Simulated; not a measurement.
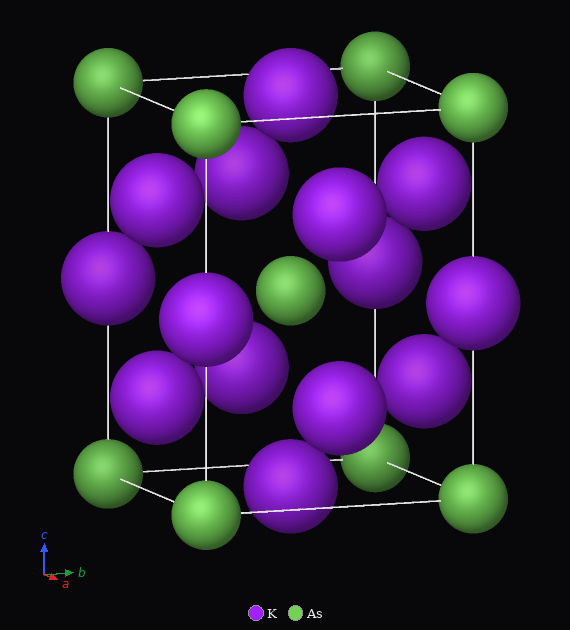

View slightly off an axis, drawn as a spheres-only model. The parallelepiped is the conventional unit cell.

K3As, space group Immm (No. 71), a = 5.581 Å, b = 5.809 Å, c = 8.054 Å, α = 90.00°, β = 90.00°, γ = 90.00°. Starting structure: a structure type filled with these elements by a generator (whether the compound takes this form wasn't checked). The cell was then strained or its atoms displaced on purpose. A calculation with the program used it as input.

This one geometry was computed with an electronic-structure code (DFT, plane waves, PAW) at three levels of theory: PBE, r2SCAN and HSE06. It was relaxed with r2SCAN and then strained.

How does the band gap change with the level of theory?

PBE: a gap of 0.61 eV, indirect; r2SCAN: a gap of 1.12 eV, indirect; HSE06: a gap of 1.24 eV, indirect.

Collect the results in a table.

| level | cutoff (eV) | k-mesh of the run's cell | gap (eV) | pressure (GPa) |
| --- | --- | --- | --- | --- |
| PBE | 420 | 6×6×6 | 0.61 | 0.9 |
| r2SCAN | 500 | 6×6×6 | 1.12 | 0.1 |
| HSE06 | 420 | 4×4×4 | 1.24 | 0.4 |

Gaps are taken on the k-mesh, the band path or extra points of each run.

Wall times with 4 atoms in the input: PBE single point, 6 s; r2SCAN single point, 15 s; HSE06 single point, 2.6 min. They ran on 2 threads of Intel Xeon Platinum 8488C (Sapphire Rapids). The times give a sense of scale, and aren't a controlled comparison. The hosts were shared, so the times are rough. The program was a development build.
